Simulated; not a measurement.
## Geometry relaxation, with input and output: MgB2C2 (part 3 of 3)

Continued. System: MgB2C2 (I4₁/amd, 10 atoms in the cell). Method: DFT, PBEsol, plane waves, PAW, no spin polarisation; cutoff 420 eV, 6×6×6 k-mesh, Fermi–Dirac smearing of 0.03 eV. The structure was built on a prototype by a generator; it need not be a known phase.

Geometry of the input (Å; fractional positions):
```
-2.3096  2.3096  4.2936
2.3096  -2.3096  4.2936
2.3096  2.3096  -4.2936
Mg 0.5000  0.5000  0.0000
Mg 0.2500  0.7500  0.5000
B  0.3750  0.1250  0.2500
B  0.8750  0.1250  0.2500
B  0.8750  0.6250  0.7500
B  0.8750  0.1250  0.7500
C  0.0098  0.5098  0.5000
C  0.2598  0.2598  0.0000
C  0.7402  0.7402  0.0000
C  0.4902  0.9902  0.5000
```

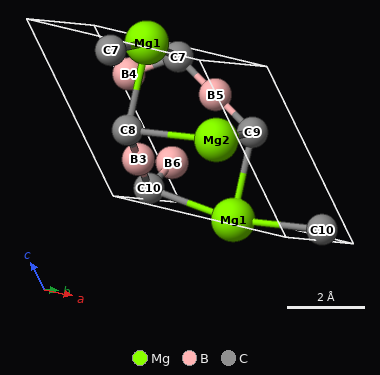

*The geometry at step 7 of the log (ball-and-stick view of the reduced cell, seen at an oblique angle; atoms are numbered from 1 in the order of the input).*

**What the program printed, continued**
```
  k-point 1: bands = ["-67.6621", "-67.6606", "-34.6228", "-34.6227", "-34.6166", "-34.6164", "-34.5801", "-34.5711", "-6.9775", "-4.4921", "-4.4844", "-4.1581", "-0.2318", "0.3809", "0.9378", "1.5912", "1.9097", "3.2229", "3.6915", "4.2654", "4.4090", "4.6399", "5.5797", "5.7997", "8.3603", "10.4362", "10.8868", "10.8956", "11.6456", "12.5754", "13.4229", "14.2501", "15.1173", "15.1466"]
  k-point 2: bands = ["-67.6618", "-67.6609", "-34.6219", "-34.6214", "-34.6184", "-34.6178", "-34.5778", "-34.5726", "-6.4228", "-4.7772", "-4.7162", "-4.7099", "-0.2248", "0.4297", "1.2094", "2.0589", "2.1696", "2.3729", "3.4841", "4.0732", "4.9184", "5.3714", "5.4365", "6.2323", "9.4063", "9.8933", "10.3536", "11.0785", "11.3644", "12.9374", "13.4013", "13.4494", "14.7438", "14.9397"]
  k-point 29: bands = ["-67.6614", "-67.6614", "-34.6245", "-34.6245", "-34.6145", "-34.6145", "-34.5758", "-34.5758", "-5.9355", "-5.9355", "-4.3753", "-4.3753", "-0.6685", "-0.6685", "2.3619", "2.3619", "2.7933", "2.7933", "3.7292", "3.7292", "5.7964", "5.7964", "6.7262", "6.7262", "8.6938", "8.6938", "9.0077", "9.0077", "11.1242", "11.1242", "12.0709", "12.0709", "13.8455", "13.8455"]
--- Relaxed structure (10 steps of the walk, 10 accepted, 2 SCFs on fresh bases) ---
  F+E_penalty+E_count = -5418.38418129 eV   max|allowed force component| = 2.373e-4 eV/Å   (the final SCF, on the basis selected at the relaxed cell)
  cell:  # Å, volume = 101.7454 Å³
    - [-2.495197532106649, 2.495197532106649, 4.085498888952412]
    - [2.495197532106649, -2.495197532106649, 4.085498888952412]
    - [2.495197532106649, 2.495197532106649, -4.085498888952412]
  atoms:
    - { symbol: Mg, position: [0.5, 0.5, 1.825734723382367e-35] }
    - { symbol: Mg, position: [0.25, 0.75, 0.5] }
    - { symbol: B, position: [0.375, 0.125, 0.25] }
    - { symbol: B, position: [0.875, 0.12499999999999989, 0.24999999999999994] }
    - { symbol: B, position: [0.875, 0.6249999999999999, 0.75] }
    - { symbol: B, position: [0.8750000000000001, 0.12499999999999999, 0.7500000000000001] }
    - { symbol: C, position: [-0.036197879778192346, 0.46380212022180767, 0.5] }
    - { symbol: C, position: [0.21380212022180764, 0.21380212022180764, -3.3504725400791525e-34] }
    - { symbol: C, position: [0.7861978797781923, 0.7861978797781923, 4.6172120189441944e-33] }
    - { symbol: C, position: [0.5361978797781921, 1.0361978797781923, 0.5] }
```

**File rho_z.tsv**
```
# z_ang	rho[e/angstrom^3]
# format = dft-planar-average/11
# lattice	-2.495197532	2.495197532	4.085498889
# lattice	2.495197532	-2.495197532	4.085498889
# lattice	2.495197532	2.495197532	-4.085498889
# sites	10
# site	12	0.000000000	-0.000000000	4.085498889
# site	12	2.495197532	-0.000000000	2.042749444
# site	5	-0.000000000	1.247598766	1.021374722
# site	5	-1.247598766	2.495197532	3.064124167
# site	5	1.247598766	2.495197532	3.064124167
# site	5	-0.000000000	3.742796298	1.021374722
# site	6	2.495197532	-0.000000000	-0.295772795
# site	6	-0.000000000	-0.000000000	1.746976649
# site	6	0.000000000	-0.000000000	6.424021129
# site	6	2.495197532	-0.000000000	4.381271684
0.000000	7.939205e-1
0.134961	7.671835e-1
0.269923	6.947735e-1
0.404884	5.966226e-1
0.539846	4.962411e-1
0.674807	4.116291e-1
0.809768	3.503072e-1
0.944730	3.104575e-1
1.079691	2.862440e-1
1.214653	2.729354e-1
1.349614	2.686043e-1
1.484575	2.729354e-1
1.619537	2.862440e-1
1.754498	3.104575e-1
1.889459	3.503072e-1
2.024421	4.116291e-1
2.159382	4.962411e-1
2.294344	5.966226e-1
2.429305	6.947735e-1
2.564266	7.671835e-1
2.699228	7.939205e-1
2.834189	7.671835e-1
2.969151	6.947735e-1
3.104112	5.966226e-1
3.239073	4.962411e-1
3.374035	4.116291e-1
3.508996	3.503072e-1
3.643958	3.104575e-1
3.778919	2.862440e-1
3.913880	2.729354e-1
4.048842	2.686043e-1
4.183803	2.729354e-1
4.318764	2.862440e-1
4.453726	3.104575e-1
4.588687	3.503072e-1
4.723649	4.116291e-1
4.858610	4.962411e-1
4.993571	5.966226e-1
5.128533	6.947735e-1
5.263494	7.671835e-1
```

**File v_z.tsv**
```
# z_ang	v_es[eV]	v_tot[eV]
# format = dft-planar-average/11
# xc	pbesol
# density_cutoff_ev	1680
# datasets	Mg=:simpson_from_first_knot:soft:shift=-930636	B=:simpson_from_first_knot:soft:shift=-132863	C=:simpson_from_first_knot:soft:shift=-124771
# lattice	-2.495197532	2.495197532	4.085498889
# lattice	2.495197532	-2.495197532	4.085498889
# lattice	2.495197532	2.495197532	-4.085498889
# sites	10
# site	12	0.000000000	-0.000000000	4.085498889
# site	12	2.495197532	-0.000000000	2.042749444
# site	5	-0.000000000	1.247598766	1.021374722
# site	5	-1.247598766	2.495197532	3.064124167
# site	5	1.247598766	2.495197532	3.064124167
# site	5	-0.000000000	3.742796298	1.021374722
# site	6	2.495197532	-0.000000000	-0.295772795
# site	6	-0.000000000	-0.000000000	1.746976649
# site	6	0.000000000	-0.000000000	6.424021129
# site	6	2.495197532	-0.000000000	4.381271684
0.000000	-5.715320e-1	-1.137035e1
0.134961	-3.864618e-1	-1.116945e1
0.269923	9.487139e-2	-1.064396e1
0.404884	7.213093e-1	-9.948954e0
0.539846	1.360540e0	-9.217127e0
0.674807	1.922570e0	-8.544472e0
0.809768	2.344687e0	-8.009793e0
0.944730	2.582002e0	-7.671967e0
1.079691	2.641118e0	-7.528802e0
1.214653	2.611494e0	-7.497128e0
1.349614	2.591581e0	-7.493580e0
1.484575	2.611494e0	-7.497128e0
1.619537	2.641118e0	-7.528802e0
1.754498	2.582002e0	-7.671967e0
1.889459	2.344687e0	-8.009793e0
2.024421	1.922570e0	-8.544472e0
2.159382	1.360540e0	-9.217127e0
2.294344	7.213093e-1	-9.948954e0
2.429305	9.487139e-2	-1.064396e1
2.564266	-3.864618e-1	-1.116945e1
2.699228	-5.715320e-1	-1.137035e1
2.834189	-3.864618e-1	-1.116945e1
2.969151	9.487139e-2	-1.064396e1
3.104112	7.213093e-1	-9.948954e0
3.239073	1.360540e0	-9.217127e0
3.374035	1.922570e0	-8.544472e0
3.508996	2.344687e0	-8.009793e0
3.643958	2.582002e0	-7.671967e0
3.778919	2.641118e0	-7.528802e0
3.913880	2.611494e0	-7.497128e0
4.048842	2.591581e0	-7.493580e0
4.183803	2.611494e0	-7.497128e0
4.318764	2.641118e0	-7.528802e0
4.453726	2.582002e0	-7.671967e0
4.588687	2.344687e0	-8.009793e0
4.723649	1.922570e0	-8.544472e0
4.858610	1.360540e0	-9.217127e0
4.993571	7.213093e-1	-9.948954e0
5.128533	9.487139e-2	-1.064396e1
5.263494	-3.864618e-1	-1.116945e1
```

**Trajectory as extended XYZ (Å, eV, eV/Å), 12 frames, from step=1 to step=12**
```
10
Lattice="-2.3096 2.3096 4.2936 2.3096 -2.3096 4.2936 2.3096 2.3096 -4.2936" Properties=species:S:1:pos:R:3:forces:R:3 step=1 energy=-5413.22009 pressure_GPa=-9.87
Mg    0.0000    0.0000    4.2936    0.0000   0.0000   0.0000
Mg    2.3096    0.0000    2.1468    0.0000   0.0000   0.0000
B     0.0000    1.1548    1.0734    0.0000   0.0000   0.0000
B    -1.1548    2.3096    3.2202    0.0000   0.0000   0.0000
B     1.1548    2.3096    3.2202    0.0000   0.0000   0.0000
B     0.0000    3.4644    1.0734    0.0000   0.0000   0.0000
C     2.3096    0.0000    0.0843    0.0000   0.0000  -6.9585
C     0.0000    0.0000    2.2311    0.0000   0.0000  -6.9585
C     0.0000    0.0000    6.3561    0.0000   0.0000   6.9585
C     2.3096    0.0000    4.2093    0.0000   0.0000   6.9585
10
Lattice="-2.3840 2.3840 4.1806 2.3840 -2.3840 4.1806 2.3840 2.3840 -4.1806" Properties=species:S:1:pos:R:3:forces:R:3 step=2 energy=-5416.63659 pressure_GPa=-7.31
Mg    0.0000    0.0000    4.1806    0.0000   0.0000   0.0000
Mg    2.3840    0.0000    2.0903    0.0000   0.0000   0.0000
B     0.0000    1.1920    1.0451    0.0000   0.0000   0.0000
B    -1.1920    2.3840    3.1354    0.0000   0.0000   0.0000
B     1.1920    2.3840    3.1354    0.0000   0.0000   0.0000
B     0.0000    3.5759    1.0451    0.0000   0.0000   0.0000
C     2.3840    0.0000   -0.0679    0.0000   0.0000  -4.2130
C     0.0000    0.0000    2.0223    0.0000   0.0000  -4.2130
C     0.0000    0.0000    6.3388    0.0000   0.0000   4.2130
C     2.3840    0.0000    4.2485    0.0000   0.0000   4.2130
10
Lattice="-2.3999 2.3999 4.1036 2.3999 -2.3999 4.1036 2.3999 2.3999 -4.1036" Properties=species:S:1:pos:R:3:forces:R:3 step=3 energy=-5418.16374 pressure_GPa=9.68
Mg    0.0000    0.0000    4.1036    0.0000   0.0000   0.0000
Mg    2.3999    0.0000    2.0518    0.0000   0.0000   0.0000
B     0.0000    1.1999    1.0259    0.0000   0.0000   0.0000
B    -1.1999    2.3999    3.0777    0.0000   0.0000   0.0000
B     1.1999    2.3999    3.0777    0.0000   0.0000   0.0000
B     0.0000    3.5998    1.0259    0.0000   0.0000   0.0000
C     2.3999    0.0000   -0.2561    0.0000   0.0000   0.3552
C     0.0000    0.0000    1.7957    0.0000   0.0000   0.3552
C     0.0000    0.0000    6.4114    0.0000   0.0000  -0.3552
C     2.3999    0.0000    4.3597    0.0000   0.0000  -0.3552
10
Lattice="-2.4738 2.4738 4.1945 2.4738 -2.4738 4.1945 2.4738 2.4738 -4.1945" Properties=species:S:1:pos:R:3:forces:R:3 step=4 energy=-5418.31547 pressure_GPa=-2.39
Mg    0.0000    0.0000    4.1945    0.0000   0.0000   0.0000
Mg    2.4738    0.0000    2.0973    0.0000   0.0000   0.0000
B     0.0000    1.2369    1.0486    0.0000   0.0000   0.0000
B    -1.2369    2.4738    3.1459    0.0000   0.0000   0.0000
B     1.2369    2.4738    3.1459    0.0000   0.0000   0.0000
B     0.0000    3.7107    1.0486    0.0000   0.0000   0.0000
C     2.4738    0.0000   -0.2928    0.0000   0.0000  -0.2118
C     0.0000    0.0000    1.8044    0.0000   0.0000  -0.2118
C     0.0000    0.0000    6.5846    0.0000   0.0000   0.2118
C     2.4738    0.0000    4.4873    0.0000   0.0000   0.2118
10
Lattice="-2.4695 2.4695 4.1549 2.4695 -2.4695 4.1549 2.4695 2.4695 -4.1549" Properties=species:S:1:pos:R:3:forces:R:3 step=5 energy=-5418.33361 pressure_GPa=-0.31
Mg    0.0000    0.0000    4.1549    0.0000   0.0000   0.0000
Mg    2.4695    0.0000    2.0775    0.0000   0.0000   0.0000
B     0.0000    1.2347    1.0387    0.0000   0.0000   0.0000
B    -1.2347    2.4695    3.1162    0.0000   0.0000   0.0000
B     1.2347    2.4695    3.1162    0.0000   0.0000   0.0000
B     0.0000    3.7042    1.0387    0.0000   0.0000   0.0000
C     2.4695    0.0000   -0.2908    0.0000   0.0000  -0.0359
C     0.0000    0.0000    1.7866    0.0000   0.0000  -0.0359
C     0.0000    0.0000    6.5233    0.0000   0.0000   0.0359
C     2.4695    0.0000    4.4458    0.0000   0.0000   0.0359
10
Lattice="-2.4749 2.4749 4.1235 2.4749 -2.4749 4.1235 2.4749 2.4749 -4.1235" Properties=species:S:1:pos:R:3:forces:R:3 step=6 energy=-5418.33784 pressure_GPa=0.25
Mg    0.0000    0.0000    4.1235    0.0000   0.0000   0.0000
Mg    2.4749    0.0000    2.0617    0.0000   0.0000   0.0000
B     0.0000    1.2374    1.0309    0.0000   0.0000   0.0000
B    -1.2374    2.4749    3.0926    0.0000   0.0000   0.0000
B     1.2374    2.4749    3.0926    0.0000   0.0000   0.0000
B     0.0000    3.7123    1.0309    0.0000   0.0000   0.0000
C     2.4749    0.0000   -0.2904    0.0000   0.0000   0.0095
C     0.0000    0.0000    1.7713    0.0000   0.0000   0.0095
C     0.0000    0.0000    6.4756    0.0000   0.0000  -0.0095
C     2.4749    0.0000    4.4139    0.0000   0.0000  -0.0095
10
Lattice="-2.4819 2.4819 4.1044 2.4819 -2.4819 4.1044 2.4819 2.4819 -4.1044" Properties=species:S:1:pos:R:3:forces:R:3 step=7 energy=-5418.33856 pressure_GPa=0.11
Mg    0.0000    0.0000    4.1044    0.0000   0.0000   0.0000
Mg    2.4819    0.0000    2.0522    0.0000   0.0000   0.0000
B     0.0000    1.2409    1.0261    0.0000   0.0000   0.0000
B    -1.2409    2.4819    3.0783    0.0000   0.0000   0.0000
B     1.2409    2.4819    3.0783    0.0000   0.0000   0.0000
B     0.0000    3.7229    1.0261    0.0000   0.0000   0.0000
C     2.4819    0.0000   -0.2907    0.0000   0.0000  -0.0025
C     0.0000    0.0000    1.7614    0.0000   0.0000  -0.0025
C     0.0000    0.0000    6.4473    0.0000   0.0000   0.0025
C     2.4819    0.0000    4.3951    0.0000   0.0000   0.0025
10
Lattice="-2.4827 2.4827 4.1058 2.4827 -2.4827 4.1058 2.4827 2.4827 -4.1058" Properties=species:S:1:pos:R:3:forces:R:3 step=8 energy=-5418.33841 pressure_GPa=0.01
Mg    0.0000    0.0000    4.1058    0.0000   0.0000   0.0000
Mg    2.4827    0.0000    2.0529    0.0000   0.0000   0.0000
B     0.0000    1.2414    1.0265    0.0000   0.0000   0.0000
B    -1.2414    2.4827    3.0794    0.0000   0.0000   0.0000
B     1.2414    2.4827    3.0794    0.0000   0.0000   0.0000
B     0.0000    3.7241    1.0265    0.0000   0.0000   0.0000
C     2.4827    0.0000   -0.2916    0.0000   0.0000   0.0003
C     0.0000    0.0000    1.7613    0.0000   0.0000   0.0003
C     0.0000    0.0000    6.4504    0.0000   0.0000  -0.0003
C     2.4827    0.0000    4.3975    0.0000   0.0000  -0.0003
10
Lattice="-2.4827 2.4827 4.1058 2.4827 -2.4827 4.1058 2.4827 2.4827 -4.1058" Properties=species:S:1:pos:R:3:forces:R:3 step=9 energy=-5418.38210 pressure_GPa=0.47
Mg    0.0000    0.0000    4.1058    0.0000   0.0000   0.0000
Mg    2.4827    0.0000    2.0529    0.0000   0.0000   0.0000
B     0.0000    1.2414    1.0265    0.0000   0.0000   0.0000
B    -1.2414    2.4827    3.0794    0.0000   0.0000   0.0000
B     1.2414    2.4827    3.0794    0.0000   0.0000   0.0000
B     0.0000    3.7241    1.0265    0.0000   0.0000   0.0000
C     2.4827    0.0000   -0.2916    0.0000   0.0000  -0.0014
C     0.0000    0.0000    1.7613    0.0000   0.0000  -0.0014
C     0.0000    0.0000    6.4504    0.0000   0.0000   0.0014
C     2.4827    0.0000    4.3975    0.0000   0.0000   0.0014
10
Lattice="-2.4937 2.4937 4.0877 2.4937 -2.4937 4.0877 2.4937 2.4937 -4.0877" Properties=species:S:1:pos:R:3:forces:R:3 step=10 energy=-5418.38346 pressure_GPa=0.06
Mg    0.0000    0.0000    4.0877    0.0000   0.0000   0.0000
Mg    2.4937    0.0000    2.0438    0.0000   0.0000   0.0000
B     0.0000    1.2469    1.0219    0.0000   0.0000   0.0000
B    -1.2469    2.4937    3.0658    0.0000   0.0000   0.0000
B     1.2469    2.4937    3.0658    0.0000   0.0000   0.0000
B     0.0000    3.7405    1.0219    0.0000   0.0000   0.0000
C     2.4937    0.0000   -0.2952    0.0000   0.0000  -0.0010
C     0.0000    0.0000    1.7487    0.0000   0.0000  -0.0010
C     0.0000    0.0000    6.4267    0.0000   0.0000   0.0010
C     2.4937    0.0000    4.3829    0.0000   0.0000   0.0010
10
Lattice="-2.4952 2.4952 4.0855 2.4952 -2.4952 4.0855 2.4952 2.4952 -4.0855" Properties=species:S:1:pos:R:3:forces:R:3 step=11 energy=-5418.38338 pressure_GPa=-0.00
Mg    0.0000    0.0000    4.0855    0.0000   0.0000   0.0000
Mg    2.4952    0.0000    2.0427    0.0000   0.0000   0.0000
B     0.0000    1.2476    1.0214    0.0000   0.0000   0.0000
B    -1.2476    2.4952    3.0641    0.0000   0.0000   0.0000
B     1.2476    2.4952    3.0641    0.0000   0.0000   0.0000
B     0.0000    3.7428    1.0214    0.0000   0.0000   0.0000
C     2.4952    0.0000   -0.2958    0.0000   0.0000   0.0002
C     0.0000    0.0000    1.7470    0.0000   0.0000   0.0002
C     0.0000    0.0000    6.4240    0.0000   0.0000  -0.0002
C     2.4952    0.0000    4.3813    0.0000   0.0000  -0.0002
10
Lattice="-2.4952 2.4952 4.0855 2.4952 -2.4952 4.0855 2.4952 2.4952 -4.0855" Properties=species:S:1:pos:R:3:forces:R:3 step=12 energy=-5418.38418 pressure_GPa=-0.00
Mg    0.0000    0.0000    4.0855    0.0000   0.0000   0.0000
Mg    2.4952    0.0000    2.0427    0.0000   0.0000   0.0000
B     0.0000    1.2476    1.0214    0.0000   0.0000   0.0000
B    -1.2476    2.4952    3.0641    0.0000   0.0000   0.0000
B     1.2476    2.4952    3.0641    0.0000   0.0000   0.0000
B     0.0000    3.7428    1.0214    0.0000   0.0000   0.0000
C     2.4952    0.0000   -0.2958    0.0000   0.0000   0.0002
C     0.0000    0.0000    1.7470    0.0000   0.0000   0.0002
C     0.0000    0.0000    6.4240    0.0000   0.0000  -0.0002
C     2.4952    0.0000    4.3813    0.0000   0.0000  -0.0002
```

**Summary**

- outcome: converged
- space group (tolerance 0.01 Å): I4₁/amd (141)
- electrons treated: 48
- free energy: −5418.3842 eV
- Fermi energy: 6.839 eV
- band gap: 0.20 eV
- pressure: 0.00 GPa
- final volume: 101.75 Å³
- largest force (length of the vector) at the end: under 0.001 eV/Å
- final cell: a = 5.398 Å, b = 5.398 Å, c = 5.398 Å, α = 124.94°, β = 124.94°, γ = 81.64°
- hardware: 4 threads of Arm Neoverse V1, 24 GiB of memory available, shared host
- wall time: 20 s (CPU time 74 s)
- peak memory: 0.48 GiB
